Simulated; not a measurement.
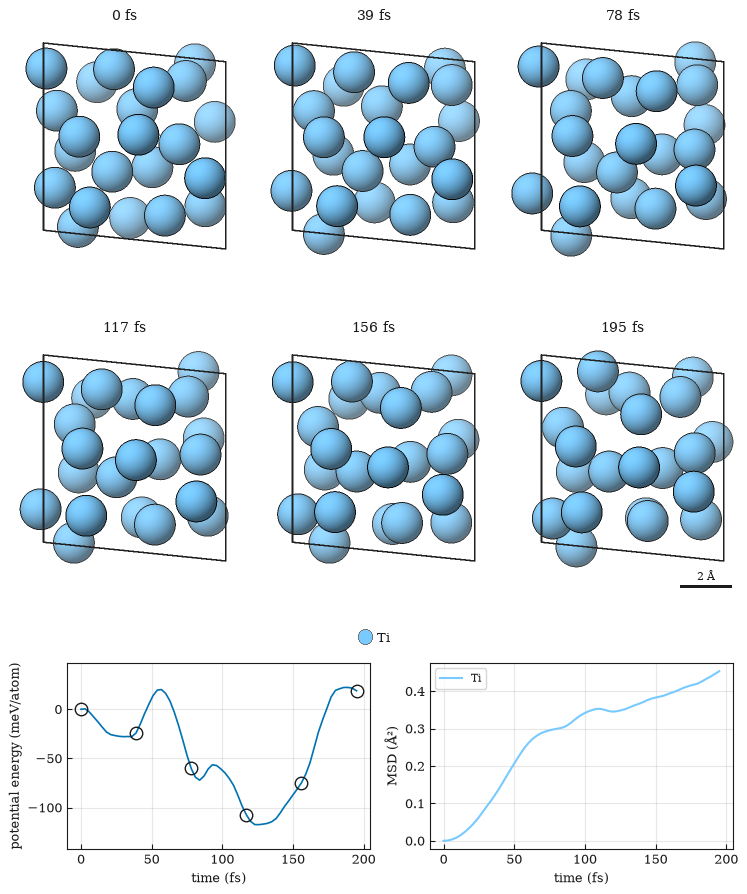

Molecular dynamics of an amorphous cell of composition Ti (22 atoms in the cell), 195 fs long. It starts from the last geometry of an earlier run, with fresh velocities. Frames and the history of the run. Style: spheres-only. Shown: the simulation cell, along the a axis.

Computed with DFT PBE, scalar-relativistic, plane waves, PAW. Run with plane-wave cutoff 420 eV; k-point mesh 1 × 1 × 1; Fermi-Dirac smearing 0.181 eV; volume 1.04 times that of the reference cell; set temperature 2100 K; time step 3 fs.

The input:
```yaml
crystal:
  lattice:
    - [7.403636, 0.024252, -0.115653]
    - [0.024252, 7.258486, -0.376421]
    - [-0.115653, -0.376421, 7.422113]
  atoms:
    - { symbol: Ti, position: [0.6412133415, 0.0628091111, 0.2333137016] }
    - { symbol: Ti, position: [0.675336045, 0.7458731108, 0.5340117543] }
    - { symbol: Ti, position: [0.3034094853, 0.5147659636, 0.698872893] }
    - { symbol: Ti, position: [0.6835662184, 0.3873027746, 0.8988475416] }
    - { symbol: Ti, position: [0.9851351479, 0.8871713602, 0.3665076689] }
    - { symbol: Ti, position: [0.0994452201, 0.9402351759, 0.6729570048] }
    - { symbol: Ti, position: [0.1129557969, 0.4756211958, 0.1133731001] }
    - { symbol: Ti, position: [0.9666315981, 0.5208195796, 0.561965216] }
    - { symbol: Ti, position: [0.117069896, 0.8312350229, 0.9698210809] }
    - { symbol: Ti, position: [0.4641833337, 0.7819082461, 0.8754310779] }
    - { symbol: Ti, position: [0.3276797016, 0.5976863303, 0.3959985774] }
    - { symbol: Ti, position: [0.8695173114, 0.6052088937, 0.8222610779] }
    - { symbol: Ti, position: [0.4557265013, 0.0737164613, 0.6456784751] }
    - { symbol: Ti, position: [0.7802168528, 0.1967099926, 0.5193157405] }
    - { symbol: Ti, position: [0.2428575953, 0.174306833, 0.441461221] }
    - { symbol: Ti, position: [0.0608356648, 0.2941923306, 0.8202215504] }
    - { symbol: Ti, position: [0.6614155538, 0.6662761648, 0.1446048782] }
    - { symbol: Ti, position: [0.3780440949, 0.1890502935, 0.0365199998] }
    - { symbol: Ti, position: [0.747713892, 0.0162189766, 0.8649582069] }
    - { symbol: Ti, position: [0.5658628871, 0.3774835848, 0.3504332378] }
    - { symbol: Ti, position: [0.8696338605, 0.2546017037, 0.1470297305] }
    - { symbol: Ti, position: [0.3392616737, 0.8887783288, 0.2169255889] }
  symmetry: { detect: false }
basis:
  ecutwfc: 420
  xc_grid: 1
kpoints:
  mp_grid: { grid: [1, 1, 1], shift: [0.25, 0.25, 0.25] }
hamiltonian:
  xc: pbe
scf:
  occupations: { method: fermi_dirac, width: 0.181 }
  lower_state_search: "off"
  convergence: { dr2_threshold: 1.0e-05 }
output:
  forces: true
  stress: true
md:
  timestep: 3.0
  n_steps: 65
  ensemble: nvt_langevin
  friction: 0.03
  temperature: 2100.0
  initial_velocities: maxwell_boltzmann
  seed: 93834
```

Command:
```bash
dft run input.yaml --threads 2 --pin off --max-ram 5120MiB --backend cpu --events-out ev --progress --plain --runs-dir out
```

What happens in this trajectory?

Answer. Over the second half the temperature averages 2013 K (spread ±260 K). The potential energy still changes at the end, so equilibrium isn't shown. The potential energy in the second half lies on average 59.7 meV per atom below the first frame. The mean pressure there is 4.5 GPa. Root-mean-square distances from the starting positions over the second half, with the common drift of all atoms taken out: Ti 0.62 Å. Against the typical shortest distance between atoms in the first frame, about 2.4 Å these are large excursions, but over 195 fs one can't yet tell strong vibration from the start of diffusion.

Limits of the set-up: the k-point mesh may be coarse for a cell with partly filled bands; the periodic images lie only 7.3 Å apart, so the values are limited by the cell's size.

Timing: the PBE dynamics run behind this (22 atoms in its input) took 5.3 min (wall time) on 2 threads of Arm Neoverse V1, with a peak memory of 0.65 GiB. The host was shared, so the time is rough. The program was a development build.
